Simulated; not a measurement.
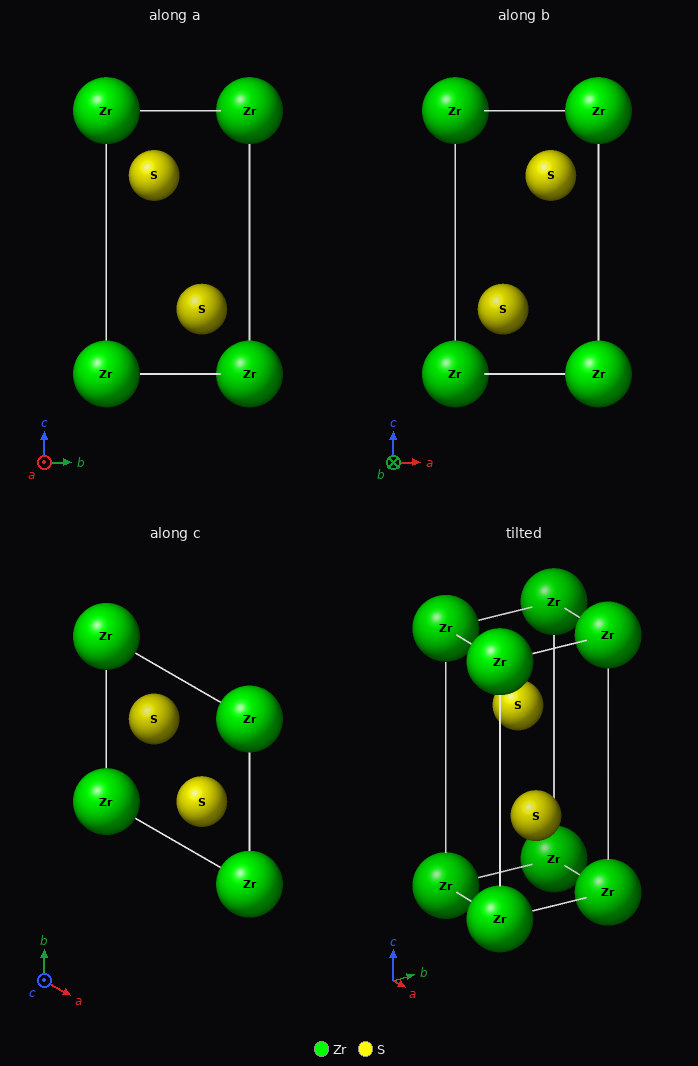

Shown here is a spheres-only view of the crystal, taken along the a axis, along the b axis, along the c axis and slightly off an axis. The frame is the conventional unit cell; atoms at its boundary are shown with their periodic copies.

Lattice parameters: a = 3.674 Å, b = 3.674 Å, c = 5.857 Å, α = 90.00°, β = 90.00°, γ = 120.00°. Put a along x and b in the xy plane.

### Turn the picture into a POSCAR file, with free fractional coordinates to two decimals.

```
Zr S
1.0
     3.674    0.000    0.000
    -1.837    3.182    0.000
     0.000    0.000    5.857
Zr S
1 2
Direct
  0.00 0.00 0.00
  0.3333 0.6667 0.25
  0.6667 0.3333 0.75
```

Its origin is a structure type filled with these elements by a generator (whether the compound takes this form wasn't checked). Earlier steps of the study may have refined or changed the cell and positions. It was the input of a calculation with the program.

The run behind this (3 atoms in its input) took 8 min (wall time) on 2 threads (processor not recorded). The program was a development build.
